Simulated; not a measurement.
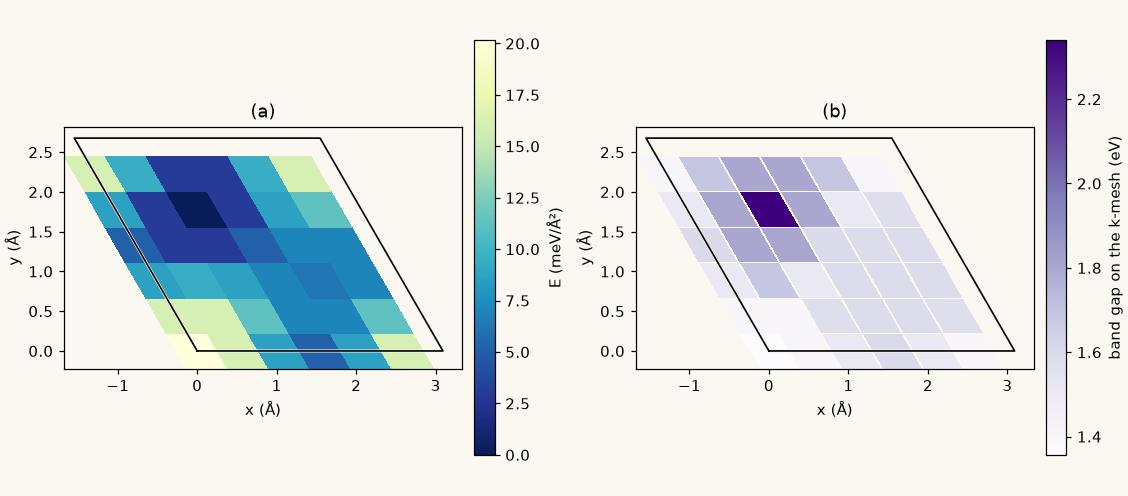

A bilayer of two SiC sheets of the honeycomb type, the upper one turned by 180 degrees about the normal (4 atoms in the cell). The upper layer of a bilayer is slid over the lower one; relaxed at each slide: nothing; the origin of the map has C3 above C1; the distance between the facing planes is held at 3.46 Å. Places are given modulo a cell vector. The map is drawn in real space over the plane of the slide. The scan uses a 6 × 6 grid; 10 points were computed and 26 follow by symmetry. All energies are given in meV/Å² relative to the lowest grid point. At a held distance the lowest stacking need not be the one that binds best once the distance relaxes. All numbers below come from an electronic-structure code, DFT PBE+D3(BJ), scalar-relativistic, plane waves, PAW. Settings: cutoff 420 eV, k-mesh 9×9×1, gaussian smearing 0.05 eV, no spin polarisation.

Panel (a) is the energy; panel (b) is the computed band gap on the k-mesh, in eV.

The picture shows one coloured cell a grid point, the outline of one cell of the plane.

> How does the band gap on the k-mesh vary over the map, and what is it at the lowest grid point?

It runs from 1.36 eV at (0/6, 0/6) of the cell vectors to 2.34 eV at (2/6, 4/6) of the cell vectors. At the lowest grid point, (2/6, 4/6) of the cell vectors, it is 2.34 eV.

```csv
"second ↓, first →",0/6,1/6,2/6,3/6,4/6,5/6
5/6,1.40,1.69,1.80,1.80,1.69,1.40
4/6,1.51,1.80,2.34,1.80,1.51,1.58
3/6,1.60,1.80,1.80,1.60,1.59,1.59
2/6,1.51,1.69,1.51,1.59,1.59,1.59
1/6,1.40,1.40,1.58,1.59,1.59,1.58
0/6,1.36,1.40,1.51,1.60,1.51,1.40
```

The run behind this (4 atoms in its input) took 51 s on one thread of Arm Neoverse V2. Command: `dft run input.yaml --threads 1 --pin off --max-ram 3072MiB --backend cpu --events-out ev --progress --plain --runs-dir out`. The host was shared, and the program was a development build.
